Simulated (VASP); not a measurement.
# Energy of CdS along an even scaling of the cell

System: CdS (F-43m, 2 atoms in the cell).
Method: DFT, r2SCAN, plane waves, PAW (VASP 6.6.1).

The 9 runs differ only in the geometry, by an even scaling of the cell at fixed fractional positions. The structure was built on a prototype by a generator. The geometry comes from this level: r2SCAN (a point of a series of strains).

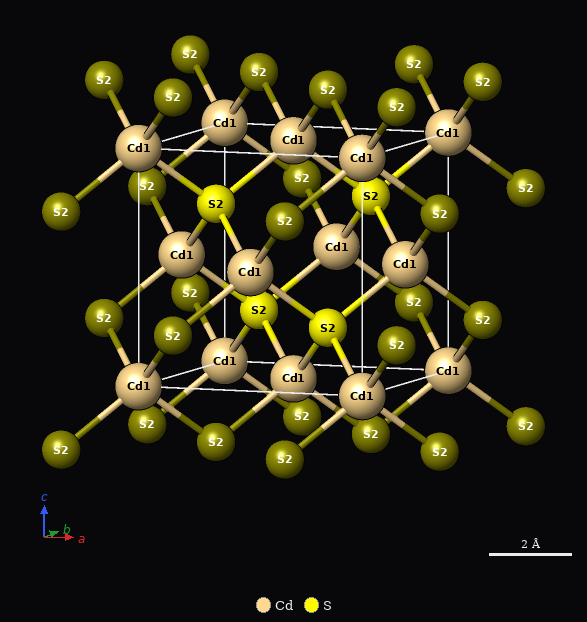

Figure 1. The structure of run 5 (ball-and-stick view of the cell 4 times as large as that of the calculation, set on its symmetry axes, seen slightly off an axis; neighbours outside the cell are drawn fainter; atoms are numbered from 1 in the order of the input). An atom can appear more than once, as a periodic image.

**INCAR of run 5**
```
ENCUT = 520.000000
SIGMA = 0.010000
EDIFF = 1.00e-07
ALGO = Normal
METAGGA = R2SCAN
PREC = Accurate
IBRION = -1
ISIF = 2
ISMEAR = 0
NBANDS = 16
NELM = 120
NSW = 0
LASPH = .TRUE.
LCHARG = .FALSE.
LWAVE = .FALSE.
LREAL = .FALSE.
```

**KPOINTS of run 5**
```
KPOINTS created by Atomic Simulation Environment
0
Gamma
8 8 8
0 0 0
```

**KPOINTS_OPT of run 5**
```
special points
6
Reciprocal
0.0000000000 0.0000000000 0.0000000000 1
-0.5000000000 -0.5000000000 0.0000000000 1
-0.3750000000 -0.3750000000 0.2500000000 1
-0.3750000000 0.0000000000 0.3750000000 1
0.0000000000 0.0000000000 0.5000000000 1
-0.5000000000 -0.2500000000 0.2500000000 1
```

**POSCAR of run 5**
```
Cd S
 1.0000000000000000
    -0.0000000000000000    2.9392148430445664    2.9392148430445664
     2.9392148430445664    0.0000000000000000    2.9392148430445664
     2.9392148430445664    2.9392148430445664    0.0000000000000000
 Cd  S
   1   1
Cartesian
  0.0000000000000000  0.0000000000000000 -0.0000000000000000
  1.4696074215222832  1.4696074215222832  1.4696074215222832
```

Command:
```bash
mpirun -np 1 vasp_std
```

Run 4 differs from it as follows:
```diff
-    -0.0000000000000000    2.9392148430445664    2.9392148430445664
-     2.9392148430445664    0.0000000000000000    2.9392148430445664
-     2.9392148430445664    2.9392148430445664    0.0000000000000000
+     0.0000000000000000    2.9098226945999999    2.9098226945999999
+     2.9098226945999999    0.0000000000000000    2.9098226945999999
+     2.9098226945999999    2.9098226945999999    0.0000000000000000
-  0.0000000000000000  0.0000000000000000 -0.0000000000000000
-  1.4696074215222832  1.4696074215222832  1.4696074215222832
+  0.0000000000000000  0.0000000000000000  0.0000000000000000
+  1.4549113472999997  1.4549113472999997  1.4549113472999997
```

**Results, with one run withheld**

| run | volume per atom (Å³) | free energy per atom, from the lowest run given (meV) | pressure (GPa) |
| --- | --- | --- | --- |
| 1 | 22.465 | 87.03 | 10.24 |
| 2 | 23.174 | 48.44 | 7.22 |
| 3 | 23.899 | 21.83 | 4.58 |
| 4 | 24.638 | ? | ? |
| 5 | 25.392 | 0.00 | 0.29 |
| 6 | 26.161 | 2.78 | −1.44 |
| 7 | 26.946 | 13.49 | −2.93 |
| 8 | 27.746 | 31.31 | −4.21 |
| 9 | 28.562 | 55.51 | −5.30 |

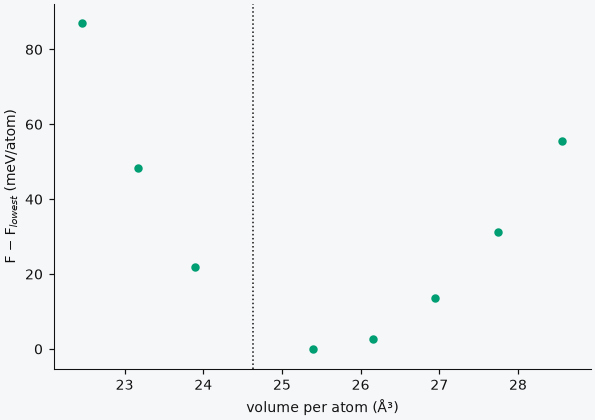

Figure 2. Free energy per atom of the runs given; the dotted line marks run 4.

Fit the runs given and predict run 4.

A cubic polynomial in V^(−2/3) (the Birch–Murnaghan form), fitted to the 8 runs given, misses them by at most 0.02 meV per atom. With x = V^(−2/3) − 0.11572 Å⁻², it reads F = −0.0046984 + 579.95 x + 8.1561e+05 x² + 1.7213e+06 x³ (meV per atom). At run 4 it gives 6.03 meV per atom, and the run itself gives 6.03. The slope of the fit gives a pressure −dF/dV of 2.30 GPa there, and the run prints 2.28 GPa. The fit has its minimum at 25.521 Å³ per atom, where V d²F/dV² gives 60.4 GPa: the bulk modulus at this level, since symmetry fixes the shape and the positions.

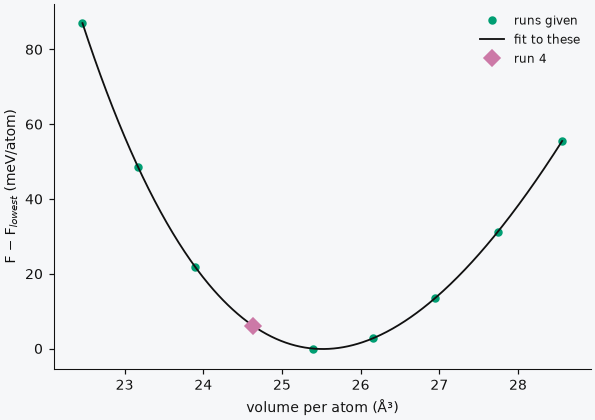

Figure 3. The fit and the withheld run.

**OSZICAR and lines of OUTCAR (run 4)**
```
N       E                     dE             d eps       ncg     rms          rms(c)
DAV:   1     0.826698632655E+02    0.82670E+02   -0.91585E+03   944   0.105E+03
DAV:   2    -0.306813261487E+02   -0.11335E+03   -0.10694E+03  1128   0.261E+02
DAV:   3    -0.348315790616E+02   -0.41503E+01   -0.41433E+01  1232   0.521E+01
DAV:   4    -0.348544713420E+02   -0.22892E-01   -0.22891E-01  1128   0.378E+00
DAV:   5    -0.348547761267E+02   -0.30478E-03   -0.30478E-03  1192   0.410E-01    0.799E+00
DAV:   6    -0.296900830693E+02    0.51647E+01   -0.31410E+00   976   0.265E+01    0.911E+00
DAV:   7    -0.296571824606E+02    0.32901E-01   -0.29785E-01  1152   0.555E+00    0.555E+00
[...]
   1 F= -.29673898E+02 E0= -.29673898E+02  d E =-.636986E-21
       N       E                     dE             ncg
DAV:   1     0.643587421712E+03   -0.29896E+04      192
DAV:   2    -0.437039825589E+02   -0.68729E+03      240
DAV:   3    -0.674525839056E+02   -0.23749E+02      272
DAV:   4    -0.675715693749E+02   -0.11899E+00      216
DAV:   5    -0.675731819742E+02   -0.16126E-02      272
DAV:   6    -0.675732144160E+02   -0.32442E-04      232
DAV:   7    -0.675732152440E+02   -0.82801E-06      264
DAV:   8    -0.675732152666E+02   -0.22554E-07      184
[... from OUTCAR:]
   NELECT =      18.0000    total number of electrons
 E-fermi :   1.1726
  free  energy   TOTEN  =       -29.6738975089 eV
  energy  without entropy=      -29.6738975089  energy(sigma->0) =      -29.67389751
```

Time and hardware: 9 timed runs behind this (r2SCAN single point; inputs of 2 atoms) took 51 to 73 s of wall time each (median 58 s), on one MPI rank of Intel Xeon Platinum 8488C. The hosts were shared, so the times are rough.
